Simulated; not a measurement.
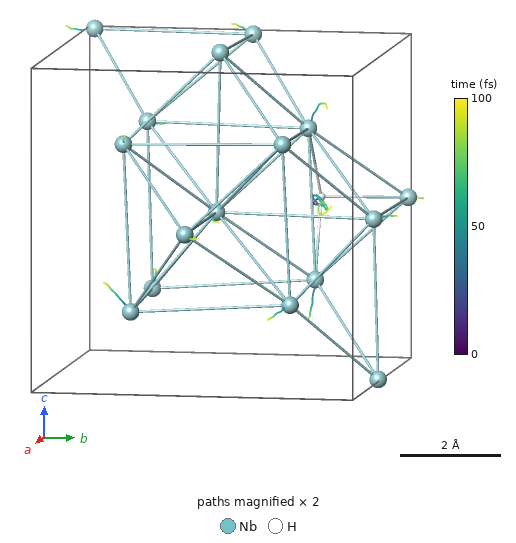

First-principles dynamics of Nb with an interstitial H (17 atoms in the cell), 100 fs long. It starts from the last geometry of an earlier run. Lines trace each atom's path, coloured by time; spheres stand at the starting positions. The excursions are magnified 2 times. Seen slightly off an axis in the simulation cell.

Method: DFT LDA, scalar-relativistic, plane waves, PAW. Settings: plane-wave cutoff 420 eV; k-point mesh 2 × 2 × 2; Fermi-Dirac smearing 0.1 eV; low-accuracy preset; Nosé-Hoover thermostat (NVT); set temperature 1260 K; time step 0.5 fs; atoms at rest at the start; thermostat time 100.0 fs.

What do the traces tell about the motion?

Answer. Root-mean-square distances from the starting positions over the second half, with the common drift of all atoms taken out: H 0.31 Å, Nb 0.21 Å. The run lasts only 100 fs, too short to tell vibration from diffusion. The atoms start at rest, so the thermostat has only the motion that the forces set off to work on.

Limits of the set-up: the k-point mesh may be coarse for a cell with partly filled bands; the program's low-accuracy preset was used; the periodic images lie only 6.6 Å apart, so the values are limited by the cell's size.

The run took about 17 core-minutes on a shared host.
